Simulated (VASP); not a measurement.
## Run report: Ir, geometry relaxation (part 1 of 5)

Ir (Fmmm, 2 atoms in the cell), computed with Kohn-Sham DFT of a periodic cell, PBE, VASP PAW PBE potentials, recommended, no spin polarisation (VASP 6.6.1).

The structure was made by swapping elements on the sites of another compound; it need not be a known phase. It belongs to a series of runs on one base structure; here: O type (Fmmm, No. 69).

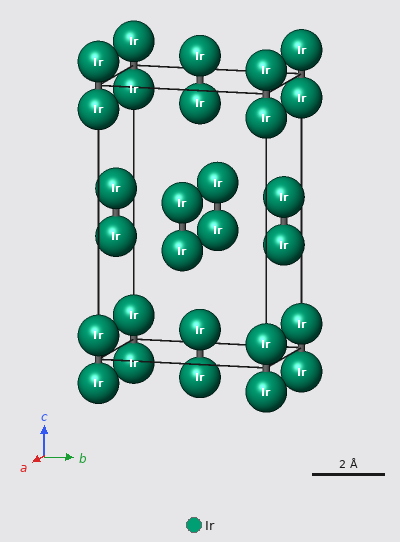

*The structure as given in the input (ball-and-stick view of the cell 4 times as large as that of the calculation, set on its symmetry axes, seen slightly off an axis). An atom can appear more than once, as a periodic image.*

Summary:

| quantity | value |
| --- | --- |
| outcome | converged |
| space group (tolerance 0.01 Å) | Fmmm (69) |
| electrons treated | 18 |
| free energy | −16.9197 eV |
| gap on the k-point mesh | none (metallic) |
| pressure | −0.12 GPa |
| final volume | 30.81 Å³ |
| largest force (length of the vector) at the end | 0.004 eV/Å |
| final cell | a = 5.477 Å, b = 5.139 Å, c = 2.678 Å, α = 82.51°, β = 68.49°, γ = 29.00° |
| hardware | 1 thread of Intel Xeon (Granite Rapids), 360 GiB of memory available, shared host |
| wall time | 5.5 min |
| peak memory | 0.2 GiB |

Remarks:

Spin–orbit coupling is left out, which matters for Ir. The volume changed by more than 5 % on the plane waves of the start, so the result carries a basis error; a second relaxation from the end is advised.

INCAR:
```
SYSTEM = Ir
PREC = Accurate
ENCUT = 600
EDIFF = 1E-6
ISMEAR = 0
SIGMA = 0.1
LREAL = .False.
LASPH = .True.
NELM = 100
ALGO = Normal
ISIF = 3
LWAVE = .False.
LCHARG = .False.
GGA = PE
IBRION = 2
NSW = 90
EDIFFG = -0.04
```

KPOINTS:
```
regular mesh
0
Gamma
  6 6 6
  0 0 0
```

POSCAR:
```
Ir
1.0
    0.0000000000      2.4626725258      3.9084577817
    1.7274522211      0.0000000000      3.9084577817
    1.7274522211      2.4626725258      0.0000000000
Ir
2
Direct
    0.0871000000      0.0871000000      0.9129000000
    0.9129000000      0.9129000000      0.0871000000
```

Launched with:
```bash
cat potpaw_PBE.64/Ir/POTCAR > POTCAR
mpirun -np 1 vasp_std > vasp.out
```

OSZICAR:
```
N       E                     dE             d eps       ncg     rms          rms(c)
DAV:   1     0.199395053337E+03    0.19940E+03   -0.91254E+03  1196   0.151E+03
DAV:   2     0.252704475714E+02   -0.17412E+03   -0.16207E+03  1201   0.395E+02
DAV:   3     0.165572627650E+02   -0.87132E+01   -0.84181E+01  1452   0.933E+01
DAV:   4     0.163708612926E+02   -0.18640E+00   -0.18629E+00  1344   0.139E+01
DAV:   5     0.163664318994E+02   -0.44294E-02   -0.44293E-02  1446   0.192E+00    0.557E+01
DAV:   6     0.169788433032E+02    0.61241E+00   -0.11758E+00  1438   0.127E+01    0.291E+01
DAV:   7     0.171009982678E+02    0.12215E+00   -0.34614E-01  1636   0.611E+00    0.451E+00
DAV:   8     0.171040867135E+02    0.30884E-02   -0.23776E-02  1381   0.135E+00    0.784E-01
DAV:   9     0.171046610540E+02    0.57434E-03   -0.31303E-03  1418   0.555E-01    0.113E-01
DAV:  10     0.171046725147E+02    0.11461E-04   -0.13359E-04  1422   0.124E-01    0.620E-02
DAV:  11     0.171046783000E+02    0.57853E-05   -0.10218E-05  1445   0.336E-02    0.600E-03
DAV:  12     0.171046784704E+02    0.17041E-06   -0.22185E-07   718   0.491E-03
   1 F= 0.17104678E+02 E0= 0.17107217E+02  d E =0.171047E+02
       N       E                     dE             d eps       ncg     rms          rms(c)
DAV:   1    -0.261489645109E+04   -0.26320E+04   -0.11476E+04  1813   0.700E+02    0.884E+01
DAV:   2    -0.630670680594E+03    0.19842E+04   -0.72892E+02  1845   0.139E+02    0.628E+01
DAV:   3    -0.654622426844E+03   -0.23952E+02   -0.34664E+04  2366   0.417E+02    0.423E+02
DAV:   4    -0.721553867740E+03   -0.66931E+02   -0.16177E+03  2246   0.306E+02    0.507E+02
DAV:   5    -0.798410722443E+03   -0.76857E+02   -0.33910E+02  2283   0.125E+02    0.620E+02
DAV:   6    -0.817215332423E+03   -0.18805E+02   -0.44788E+01  2083   0.431E+01    0.636E+02
DAV:   7    -0.814478474030E+03    0.27369E+01   -0.77354E+00  2219   0.145E+01    0.639E+02
DAV:   8    -0.156391470753E+03    0.65809E+03   -0.20364E+02  1306   0.130E+02    0.417E+02
DAV:   9     0.457178399632E+01    0.16096E+03   -0.15073E+02  1601   0.101E+02    0.271E+02
DAV:  10     0.118775400687E+02    0.73058E+01   -0.19847E+01  2150   0.229E+01    0.210E+02
DAV:  11     0.215604087298E+02    0.96829E+01   -0.44576E+00  2014   0.105E+01    0.167E+02
DAV:  12     0.321487578807E+02    0.10588E+02   -0.63411E+00  1592   0.106E+01    0.125E+02
DAV:  13     0.494645594035E+02    0.17316E+02   -0.18125E+01  1551   0.247E+01    0.107E+02
DAV:  14     0.545883606127E+02    0.51238E+01   -0.14260E+01  1301   0.253E+01    0.866E+01
DAV:  15     0.547092995588E+02    0.12094E+00   -0.17644E+00  1925   0.807E+00    0.760E+01
DAV:  16     0.546152662641E+02   -0.94033E-01   -0.58013E-02  1781   0.145E+00    0.745E+01
DAV:  17     0.122010882758E+02   -0.42414E+02   -0.10019E+02  1216   0.833E+01    0.213E+02
DAV:  18     0.988942821926E+01   -0.23117E+01   -0.49113E+00  1783   0.152E+01    0.224E+02
DAV:  19     0.246429673054E+02    0.14754E+02   -0.23264E+00  1426   0.999E+00    0.206E+02
DAV:  20     0.574207831930E+02    0.32778E+02   -0.31731E+01  1216   0.428E+01    0.876E+01
DAV:  21     0.590213504717E+02    0.16006E+01   -0.95662E-01  1654   0.579E+00    0.801E+01
DAV:  22     0.618813853534E+02    0.28600E+01   -0.25684E+00  1276   0.101E+01    0.516E+01
DAV:  23     0.627927574300E+02    0.91137E+00   -0.16305E+00  1524   0.929E+00    0.299E+01
DAV:  24     0.628320474025E+02    0.39290E-01   -0.10698E-01  1609   0.208E+00    0.254E+01
DAV:  25     0.628552222118E+02    0.23175E-01   -0.81321E-02  1381   0.158E+00    0.263E+01
DAV:  26     0.628854760273E+02    0.30254E-01   -0.27451E-02  1492   0.111E+00    0.233E+01
DAV:  27     0.628928118300E+02    0.73358E-02   -0.11116E-02  1685   0.601E-01    0.217E+01
DAV:  28     0.628913774041E+02   -0.14344E-02   -0.15893E-03  1547   0.259E-01    0.206E+01
DAV:  29     0.629003529236E+02    0.89755E-02   -0.12317E-02  1467   0.781E-01    0.175E+01
DAV:  30     0.629059868667E+02    0.56339E-02   -0.80927E-03  1579   0.683E-01    0.144E+01
DAV:  31     0.629108842965E+02    0.48974E-02   -0.59975E-03  1398   0.660E-01    0.107E+01
DAV:  32     0.629127284823E+02    0.18442E-02   -0.94670E-03  1589   0.766E-01    0.595E+00
DAV:  33     0.629104902717E+02   -0.22382E-02   -0.46215E-03  1876   0.500E-01    0.263E+00
DAV:  34     0.629091663789E+02   -0.13239E-02   -0.71643E-04  1857   0.201E-01    0.125E+00
DAV:  35     0.629088520688E+02   -0.31431E-03   -0.12216E-04  1814   0.704E-02    0.691E-01
DAV:  36     0.629088040126E+02   -0.48056E-04   -0.10462E-04  1638   0.622E-02    0.282E-01
DAV:  37     0.629088429485E+02    0.38936E-04   -0.20599E-04  1454   0.101E-01    0.840E-02
DAV:  38     0.629088219238E+02   -0.21025E-04   -0.32174E-05  1593   0.293E-02    0.890E-02
DAV:  39     0.629088178843E+02   -0.40395E-05   -0.13840E-05  1552   0.304E-02    0.357E-02
DAV:  40     0.629088199614E+02    0.20771E-05   -0.16211E-06  1073   0.761E-03    0.335E-02
DAV:  41     0.629088215969E+02    0.16354E-05   -0.12754E-06  1209   0.556E-03    0.251E-02
DAV:  42     0.629088222078E+02    0.61094E-06   -0.48584E-07   853   0.381E-03
   2 F= 0.62908822E+02 E0= 0.62921572E+02  d E =0.458041E+02
       N       E                     dE             d eps       ncg     rms          rms(c)
DAV:   1     0.462231880516E+02   -0.16686E+02   -0.26723E+03  1527   0.332E+02    0.899E+01
DAV:   2     0.353565493644E+02   -0.10867E+02   -0.27801E+02  1543   0.100E+02    0.392E+01
DAV:   3     0.362829776036E+02    0.92643E+00   -0.22496E+01  1379   0.286E+01    0.152E+01
DAV:   4     0.359070230009E+02   -0.37595E+00   -0.11119E+00  1630   0.605E+00    0.866E+00
DAV:   5     0.357191944218E+02   -0.18783E+00   -0.24625E-01  1290   0.414E+00    0.198E+00
DAV:   6     0.357178950224E+02   -0.12994E-02   -0.26293E-02  1384   0.106E+00    0.709E-01
DAV:   7     0.357133396629E+02   -0.45554E-02   -0.25620E-03  1553   0.357E-01    0.403E-01
DAV:   8     0.357127915326E+02   -0.54813E-03   -0.66638E-04  1386   0.236E-01    0.672E-02
DAV:   9     0.357126864811E+02   -0.10505E-03   -0.94889E-05  1316   0.710E-02    0.443E-02
DAV:  10     0.357126405939E+02   -0.45887E-04   -0.55053E-05  1351   0.431E-02    0.268E-02
DAV:  11     0.357126521713E+02    0.11577E-04   -0.32178E-05  1374   0.305E-02    0.356E-02
DAV:  12     0.357126525729E+02    0.40164E-06   -0.47255E-06  1421   0.114E-02
   3 F= 0.35712653E+02 E0= 0.35719375E+02  d E =0.186080E+02
       N       E                     dE             d eps       ncg     rms          rms(c)
DAV:   1     0.539565565144E+02    0.18244E+02   -0.32782E+03  1661   0.373E+02    0.509E+01
DAV:   2     0.411974437727E+02   -0.12759E+02   -0.22010E+02  1476   0.119E+02    0.387E+01
DAV:   3     0.414942411743E+02    0.29680E+00   -0.80527E+00  1357   0.202E+01    0.200E+01
DAV:   4     0.414594232286E+02   -0.34818E-01   -0.98006E-01  1417   0.648E+00    0.423E+00
DAV:   5     0.414178819847E+02   -0.41541E-01   -0.53181E-02  1421   0.183E+00    0.107E+00
DAV:   6     0.414282591927E+02    0.10377E-01   -0.22559E-02  1351   0.101E+00    0.418E-01
DAV:   7     0.414302262371E+02    0.19670E-02   -0.59188E-03  1356   0.484E-01    0.197E-01
DAV:   8     0.414299076244E+02   -0.31861E-03   -0.52186E-04  1296   0.155E-01    0.144E-01
DAV:   9     0.414268352904E+02   -0.30723E-02   -0.39391E-03  1276   0.338E-01    0.122E-01
DAV:  10     0.414250440675E+02   -0.17912E-02   -0.19845E-04  1357   0.114E-01    0.311E-02
DAV:  11     0.414246250258E+02   -0.41904E-03   -0.33336E-05  1394   0.450E-02    0.159E-02
DAV:  12     0.414245258305E+02   -0.99195E-04   -0.20319E-05  1311   0.353E-02    0.147E-02
DAV:  13     0.414245221266E+02   -0.37040E-05   -0.14337E-06  1201   0.102E-02    0.417E-03
DAV:  14     0.414245213340E+02   -0.79259E-06   -0.21506E-07   983   0.380E-03
   4 F= 0.41424521E+02 E0= 0.41429289E+02  d E =0.243198E+02
       N       E                     dE             d eps       ncg     rms          rms(c)
DAV:   1     0.224482706659E+02   -0.18976E+02   -0.71997E+03  1758   0.592E+02    0.414E+02
DAV:   2    -0.282282151681E+02   -0.50676E+02   -0.75001E+02  1251   0.249E+02    0.250E+02
DAV:   3    -0.162921034994E+02    0.11936E+02   -0.52453E+01  1431   0.516E+01    0.191E+02
DAV:   4    -0.125680521126E+02    0.37241E+01   -0.10079E+01  1340   0.186E+01    0.110E+02
DAV:   5    -0.120588421146E+02    0.50921E+00   -0.26413E+00  1374   0.102E+01    0.323E+01
DAV:   6    -0.120948815985E+02   -0.36039E-01   -0.89261E-01  1578   0.642E+00    0.166E+00
DAV:   7    -0.121036987841E+02   -0.88172E-02   -0.51283E-02  1319   0.800E-01    0.207E+00
DAV:   8    -0.121119951189E+02   -0.82963E-02   -0.61444E-03  1261   0.477E-01    0.555E-01
DAV:   9    -0.121120464262E+02   -0.51307E-04   -0.49381E-04  1295   0.140E-01    0.535E-02
DAV:  10    -0.121115606678E+02    0.48576E-03   -0.32400E-04  1276   0.141E-01    0.101E-01
DAV:  11    -0.121132229690E+02   -0.16623E-02   -0.10102E-02  1362   0.409E-02    0.265E-02
DAV:  12    -0.121136431954E+02   -0.42023E-03   -0.42480E-03  1211   0.418E-02    0.188E-02
DAV:  13    -0.121136490957E+02   -0.59004E-05   -0.60540E-05   856   0.105E-02    0.175E-02
DAV:  14    -0.121136510786E+02   -0.19829E-05   -0.34716E-06   977   0.130E-02    0.662E-03
DAV:  15    -0.121136511738E+02   -0.95148E-07   -0.28625E-07   708   0.581E-03
   5 F= -.12113651E+02 E0= -.12097875E+02  d E =-.292183E+02
       N       E                     dE             d eps       ncg     rms          rms(c)
DAV:   1    -0.123900535608E+02   -0.27640E+00   -0.11443E+02  1196   0.688E+01    0.409E+00
DAV:   2    -0.120475069488E+02    0.34255E+00   -0.33607E+00  1206   0.123E+01    0.110E+00
DAV:   3    -0.120455519951E+02    0.19550E-02   -0.12995E-01  1217   0.297E+00    0.613E-01
DAV:   4    -0.120473221484E+02   -0.17702E-02   -0.81030E-03  1453   0.691E-01    0.355E-01
DAV:   5    -0.120462373603E+02    0.10848E-02   -0.28171E-03  1263   0.395E-01    0.107E-01
DAV:   6    -0.120462917005E+02   -0.54340E-04   -0.43056E-04  1386   0.212E-01    0.453E-02
DAV:   7    -0.120463103565E+02   -0.18656E-04   -0.56412E-05  1309   0.492E-02    0.139E-02
DAV:   8    -0.120463206386E+02   -0.10282E-04   -0.41728E-06  1260   0.175E-02    0.556E-03
DAV:   9    -0.120463242312E+02   -0.35926E-05   -0.22631E-06  1098   0.101E-02    0.304E-03
DAV:  10    -0.120463249928E+02   -0.76159E-06   -0.33044E-07   804   0.416E-03
   6 F= -.12046325E+02 E0= -.12024834E+02  d E =-.291510E+02
       N       E                     dE             d eps       ncg     rms          rms(c)
DAV:   1    -0.132248675640E+02   -0.11785E+01   -0.36369E+02  1196   0.127E+02    0.782E+00
DAV:   2    -0.117826755809E+02    0.14422E+01   -0.12066E+01  1303   0.260E+01    0.205E+00
DAV:   3    -0.117906785381E+02   -0.80030E-02   -0.32015E-01  1216   0.471E+00    0.105E+00
DAV:   4    -0.117885855825E+02    0.20930E-02   -0.22999E-02  1414   0.132E+00    0.355E-01
DAV:   5    -0.117901282287E+02   -0.15426E-02   -0.21473E-03  1345   0.483E-01    0.135E-01
DAV:   6    -0.117908018060E+02   -0.67358E-03   -0.45626E-04  1333   0.160E-01    0.645E-02
DAV:   7    -0.117909983517E+02   -0.19655E-03   -0.17300E-04  1264   0.858E-02    0.147E-02
DAV:   8    -0.117910253893E+02   -0.27038E-04   -0.22573E-05  1296   0.322E-02    0.501E-03
DAV:   9    -0.117910313142E+02   -0.59249E-05   -0.64626E-06  1286   0.148E-02    0.331E-03
DAV:  10    -0.117910318512E+02   -0.53704E-06   -0.39841E-07   879   0.478E-03
   7 F= -.11791032E+02 E0= -.11762847E+02  d E =-.288957E+02
       N       E                     dE             d eps       ncg     rms          rms(c)
DAV:   1     0.247919799911E+00    0.12039E+02   -0.42259E+03  2028   0.477E+02    0.915E+01
DAV:   2    -0.155343719845E+02   -0.15782E+02   -0.22510E+02  1276   0.129E+02    0.335E+01
DAV:   3    -0.133786662461E+02    0.21557E+01   -0.17897E+01  1354   0.336E+01    0.268E+01
DAV:   4    -0.129698219064E+02    0.40884E+00   -0.26252E+00  1391   0.114E+01    0.132E+01
DAV:   5    -0.129758426333E+02   -0.60207E-02   -0.30908E-01  1661   0.461E+00    0.340E+00
DAV:   6    -0.129818554540E+02   -0.60128E-02   -0.45911E-02  1345   0.146E+00    0.329E-01
DAV:   7    -0.129828720628E+02   -0.10166E-02   -0.23690E-03  1383   0.501E-01    0.267E-01
DAV:   8    -0.129830156317E+02   -0.14357E-03   -0.63995E-04  1281   0.207E-01    0.830E-02
DAV:   9    -0.129837279050E+02   -0.71227E-03   -0.30428E-03  1279   0.679E-02    0.292E-02
DAV:  10    -0.129837319975E+02   -0.40925E-05   -0.64386E-05  1018   0.150E-02    0.273E-02
DAV:  11    -0.129837302612E+02    0.17363E-05   -0.76406E-06  1223   0.225E-02    0.485E-03
DAV:  12    -0.129837303008E+02   -0.39640E-07   -0.30389E-07   636   0.606E-03
   8 F= -.12983730E+02 E0= -.12967689E+02  d E =-.300884E+02
       N       E                     dE             d eps       ncg     rms          rms(c)
DAV:   1    -0.724205820233E+01    0.57417E+01   -0.14377E+03  1339   0.340E+02    0.300E+01
DAV:   2    -0.728803579910E+01   -0.45978E-01   -0.19583E+01  1334   0.396E+01    0.166E+01
DAV:   3    -0.655142577843E+01    0.73661E+00   -0.34346E+00  1457   0.179E+01    0.256E+00
DAV:   4    -0.652658856222E+01    0.24837E-01   -0.15981E-01  1306   0.436E+00    0.936E-01
DAV:   5    -0.652383607665E+01    0.27525E-02   -0.25602E-02  1312   0.171E+00    0.333E-01
DAV:   6    -0.652401166731E+01   -0.17559E-03   -0.29111E-03  1532   0.488E-01    0.117E-01
DAV:   7    -0.652404382030E+01   -0.32153E-04   -0.18543E-04  1271   0.128E-01    0.323E-02
DAV:   8    -0.652404649724E+01   -0.26769E-05   -0.89708E-06  1401   0.318E-02    0.122E-02
DAV:   9    -0.652404631009E+01    0.18715E-06   -0.15170E-06   731   0.149E-02
   9 F= -.65240463E+01 E0= -.65211368E+01  d E =-.236287E+02
       N       E                     dE             d eps       ncg     rms          rms(c)
DAV:   1    -0.153723744195E+02   -0.88483E+01   -0.13482E+03  1416   0.311E+02    0.124E+01
DAV:   2    -0.136302211728E+02    0.17422E+01   -0.33036E+01  1271   0.566E+01    0.212E+01
DAV:   3    -0.133208691492E+02    0.30935E+00   -0.11261E+00  1496   0.793E+00    0.174E+01
DAV:   4    -0.130721576827E+02    0.24871E+00   -0.56081E-01  1320   0.514E+00    0.449E+00
DAV:   5    -0.130670447710E+02    0.51129E-02   -0.91062E-02  1647   0.222E+00    0.349E-01
DAV:   6    -0.130671587815E+02   -0.11401E-03   -0.43275E-03  1266   0.461E-01    0.120E-01
DAV:   7    -0.130671873177E+02   -0.28536E-04   -0.50692E-04  1279   0.155E-01    0.215E-02
DAV:   8    -0.130671914554E+02   -0.41378E-05   -0.16000E-05  1415   0.349E-02    0.102E-02
DAV:   9    -0.130671918613E+02   -0.40589E-06   -0.56282E-06  1256   0.170E-02
  10 F= -.13067192E+02 E0= -.13050524E+02  d E =-.301719E+02
       N       E                     dE             d eps       ncg     rms          rms(c)
DAV:   1    -0.145552549127E+02   -0.14881E+01   -0.27016E+02  1196   0.110E+02    0.590E+00
DAV:   2    -0.140364069560E+02    0.51885E+00   -0.60760E+00  1371   0.236E+01    0.301E+00
DAV:   3    -0.139485269997E+02    0.87880E-01   -0.42417E-01  1724   0.593E+00    0.155E+00
DAV:   4    -0.139428567647E+02    0.56702E-02   -0.19491E-02  1276   0.164E+00    0.620E-01
DAV:   5    -0.139417905154E+02    0.10662E-02   -0.30753E-03  1362   0.517E-01    0.118E-01
DAV:   6    -0.139418487095E+02   -0.58194E-04   -0.32305E-04  1493   0.191E-01    0.381E-02
DAV:   7    -0.139418614948E+02   -0.12785E-04   -0.26486E-05  1259   0.540E-02    0.163E-02
DAV:   8    -0.139418608278E+02    0.66702E-06   -0.23808E-06   823   0.181E-02
  11 F= -.13941861E+02 E0= -.13926376E+02  d E =-.310465E+02
       N       E                     dE             d eps       ncg     rms          rms(c)
DAV:   1    -0.139523366294E+02   -0.10475E-01   -0.51403E+00  1196   0.178E+01    0.124E+00
DAV:   2    -0.139478144745E+02    0.45222E-02   -0.12511E-01  1291   0.301E+00    0.663E-01
DAV:   3    -0.139459409488E+02    0.18735E-02   -0.10643E-02  1415   0.111E+00    0.301E-01
DAV:   4    -0.139456999273E+02    0.24102E-03   -0.78065E-04  1254   0.283E-01    0.126E-01
DAV:   5    -0.139456576565E+02    0.42271E-04   -0.73808E-05  1305   0.894E-02    0.121E-02
DAV:   6    -0.139456579111E+02   -0.25458E-06   -0.45483E-06  1314   0.191E-02
  12 F= -.13945658E+02 E0= -.13930991E+02  d E =-.310503E+02
       N       E                     dE             d eps       ncg     rms          rms(c)
DAV:   1    -0.139550196031E+02   -0.93619E-02   -0.13269E+00  1196   0.873E+00    0.642E-01
DAV:   2    -0.139537293546E+02    0.12902E-02   -0.34738E-02  1291   0.156E+00    0.323E-01
DAV:   3    -0.139533227420E+02    0.40661E-03   -0.21563E-03  1372   0.492E-01    0.135E-01
DAV:   4    -0.139532755018E+02    0.47240E-04   -0.14704E-04  1256   0.121E-01    0.492E-02
DAV:   5    -0.139532703281E+02    0.51737E-05   -0.13537E-05  1335   0.379E-02    0.660E-03
DAV:   6    -0.139532708010E+02   -0.47292E-06   -0.92786E-07   745   0.879E-03
  13 F= -.13953271E+02 E0= -.13938175E+02  d E =-.310579E+02
       N       E                     dE             d eps       ncg     rms          rms(c)
DAV:   1    -0.433768820730E+02   -0.29424E+02   -0.99098E+02  1246   0.397E+02    0.101E+02
DAV:   2    -0.187691071348E+02    0.24608E+02   -0.55746E+01  1326   0.877E+01    0.121E+01
DAV:   3    -0.149549142334E+02    0.38142E+01   -0.75427E+00  1497   0.349E+01    0.168E+01
DAV:   4    -0.144733087472E+02    0.48161E+00   -0.11617E+00  1465   0.129E+01    0.634E+00
DAV:   5    -0.144916238350E+02   -0.18315E-01   -0.13244E-01  1520   0.323E+00    0.559E-01
DAV:   6    -0.144920691227E+02   -0.44529E-03   -0.57145E-03  1362   0.737E-01    0.239E-01
DAV:   7    -0.144927352884E+02   -0.66617E-03   -0.38861E-04  1376   0.170E-01    0.886E-02
DAV:   8    -0.144927638389E+02   -0.28550E-04   -0.26700E-05  1501   0.537E-02    0.136E-02
DAV:   9    -0.144927673779E+02   -0.35390E-05   -0.33150E-06  1236   0.155E-02    0.925E-03
DAV:  10    -0.144927674333E+02   -0.55408E-07   -0.11849E-07   618   0.428E-03
  14 F= -.14492767E+02 E0= -.14488310E+02  d E =-.539497E+00
       N       E                     dE             d eps       ncg     rms          rms(c)
DAV:   1    -0.205466318103E+02   -0.60539E+01   -0.16818E+02  1241   0.184E+02    0.138E+01
```
